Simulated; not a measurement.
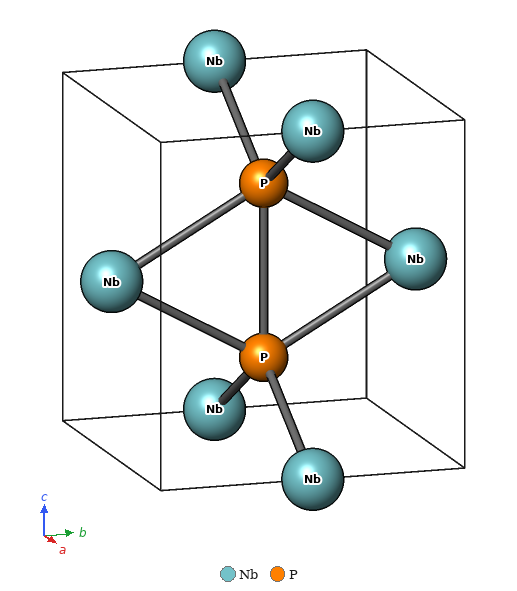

A ball-and-stick picture of a crystal structure, seen slightly off an axis. The parallelepiped is the conventional unit cell. Cell: a = 4.26 Å, b = 4.26 Å, c = 4.77 Å, α = 90.00°, β = 90.00°, γ = 90.00°.

The initial geometry was a structure type filled with these elements by a generator (whether the compound takes this form wasn't checked). Earlier steps of the study may have refined or changed the cell and positions. It went into a calculation with the program.

### State composition, symmetry and coordination.

Chemical formula NbP. The atoms follow space group P4_2/mmc (No. 131); the Bravais lattice is primitive tetragonal. With Z = 2, the cell contains 2 Nb, 2 P. Nb bonds to four P at about 2.4 Å. P is coordinated by four Nb and two P (about 2.4 Å to Nb, 2.4 Å to P). The bonds build a three-dimensional framework.

The numbers come from an electronic-structure code, DFT PBE, scalar-relativistic, plane waves, PAW, using a kinetic-energy cutoff of 420 eV, k-grid 12×12×10, Gaussian smearing of 0.1 eV, no spin polarisation.

### What does the calculation say: metal or gapped?

A metal: bands cross the Fermi level.

### How are the electrons shared out in a Bader analysis?

Nb +1.04 e; P -1.04 e.

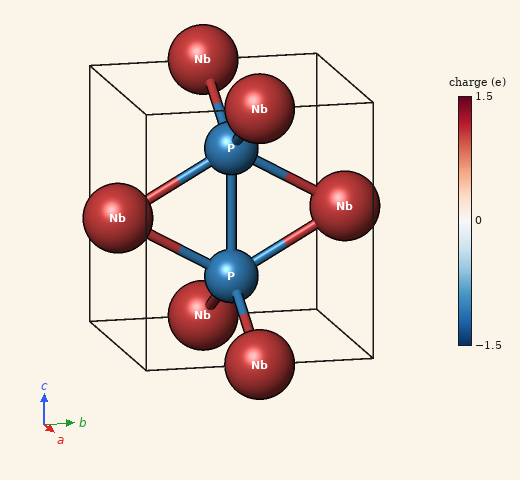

The atoms coloured by those charges. The run's cell of 4 atoms is drawn.

### Do the forces and the stress vanish for this geometry?

Yes. All forces vanish to within 0.01 eV/Å. The pressure is 0.0 GPa, close to zero.

Time and hardware: the PBE single point behind this (4 atoms in its input) took 81 s (wall time) on one thread of Arm Neoverse V1, with a peak memory of 0.63 GiB. Command: `dft run input.yaml --threads 1 --pin off --max-ram 2048MiB --backend cpu --events-out ev --progress --plain --runs-dir out`. The host was shared, so the time is rough. The program was a development build.
